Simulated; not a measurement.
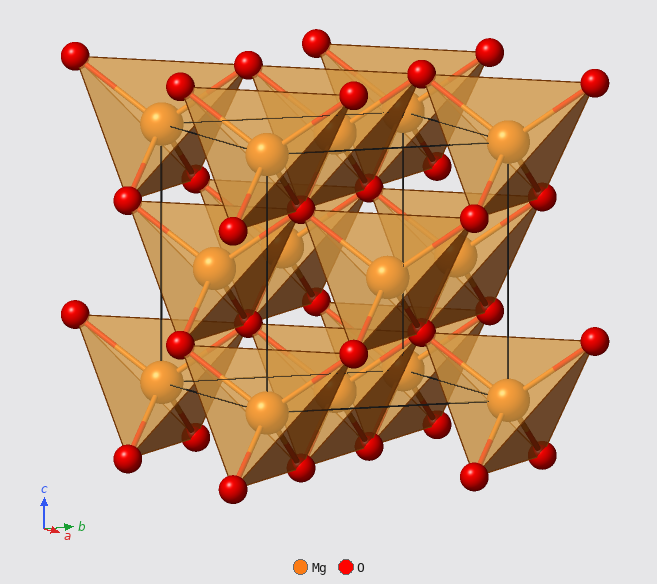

Structure drawing (polyhedral), viewed slightly off an axis. The edges of the drawn cell (a repeat of the simulation cell) are marked. Some atoms of the next cells are drawn as well.

MgO, a = 4.56 Å, b = 4.56 Å, c = 4.56 Å, α = 90.00°, β = 90.00°, γ = 88.36°.

Electronic-structure method: DFT, r2SCAN, plane waves, PAW. Parameters: a cutoff energy of 500 eV, k-points about 0.24 Å⁻¹ apart, no spin polarisation.

Is it conducting or gapped at this level?

Answer. An insulator at this level, with a gap of 4.25 eV, direct.

What is the pressure at this volume?

Answer. The computed pressure is 0.0 GPa, close to zero. The stress isn't hydrostatic: its largest component is 2.5 GPa in size.

The structure was taken from a structure type filled with these elements by a generator (whether the compound takes this form wasn't checked). The cell was then strained or its atoms displaced on purpose. The program was used for an electronic-structure calculation on it.

Cost: the r2SCAN single point behind this (2 atoms in its input) took 3.2 s of wall time on 4 threads (processor not recorded). The program was a development build.
